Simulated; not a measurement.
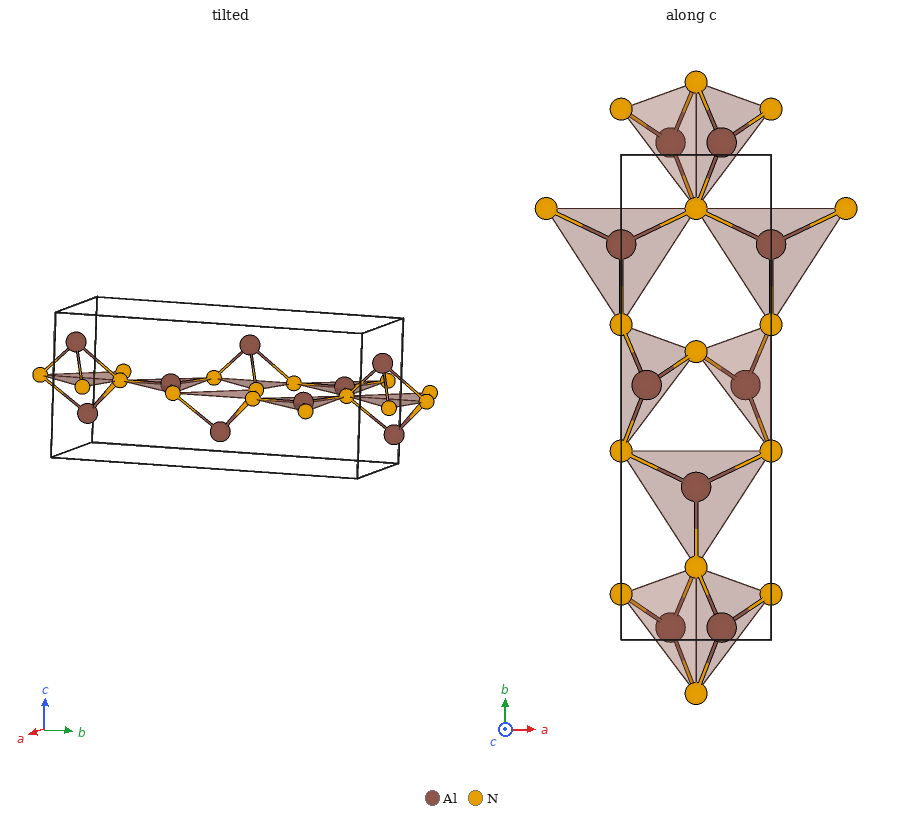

We look at a polyhedral model of the crystal slightly off an axis and along the c axis. The conventional unit cell is outlined; an atom on or near a face, edge or corner is repeated at each equivalent position. A few atoms beyond the faces are included. Cell: a = 3.42 Å, b = 11.03 Å, c = 4.81 Å, α = 90.00°, β = 94.82°, γ = 90.00°.

The initial geometry was a structure type filled with these elements by a generator (whether the compound takes this form wasn't checked). Earlier steps of the study may have refined or changed the cell and positions. It went into a calculation with the program.

> Characterise what is shown.

The material is AlN. It belongs to space group C2 (No. 5) and has a base-centred monoclinic lattice. It has 12 atoms to the cell (6 Al, 6 N). Each Al is bonded to three N at about 1.8 to 2.0 Å. N takes three kinds of site: 2b with three Al at about 1.8 to 1.9 Å; 2b with two Al in a bent arrangement at about 1.9 Å; 2b with four Al at about 1.9 to 2.0 Å. Some metal-metal contacts may not be counted. The contacts within bonding distance build AlN layers parallel to (001).

Method used: DFT PBE, scalar-relativistic, plane waves, PAW. It ran with cutoff 420 eV, k-points about 0.16 Å⁻¹ apart, Gaussian smearing of 0.1 eV, no spin polarisation.

> Metal or not?

No gap: in this calculation bands cross the Fermi level.

> How are the electrons shared out in a Bader analysis?

Al +1.44 to +2.32 e; N -2.44 to -1.27 e.

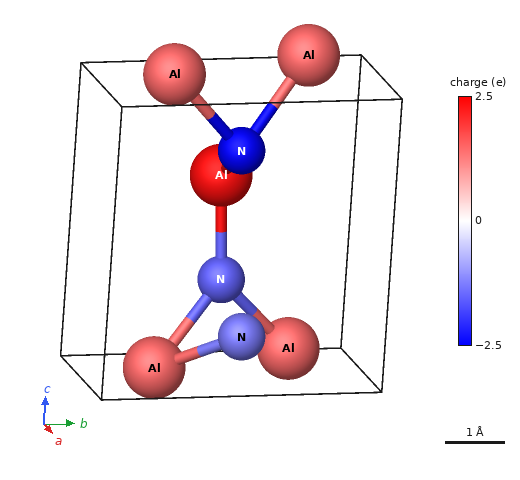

The atoms coloured by those charges. The run's cell of 6 atoms is drawn in a reduced setting, so axes and origin can differ from the first picture.

> Does the calculation find this structure at rest?

Yes. The largest force is 0.01 eV/Å. The pressure is 0.0 GPa, close to zero.

Run time: the PBE single point behind this (6 atoms in its input) took 5.1 min (wall time) on one thread of Arm Neoverse V1, with a peak memory of 1.1 GiB. Command: `dft run input.yaml --threads 1 --pin off --max-ram 2560MiB --backend cpu --events-out ev --progress --plain --runs-dir out`. The host was shared, and the program was a development build.
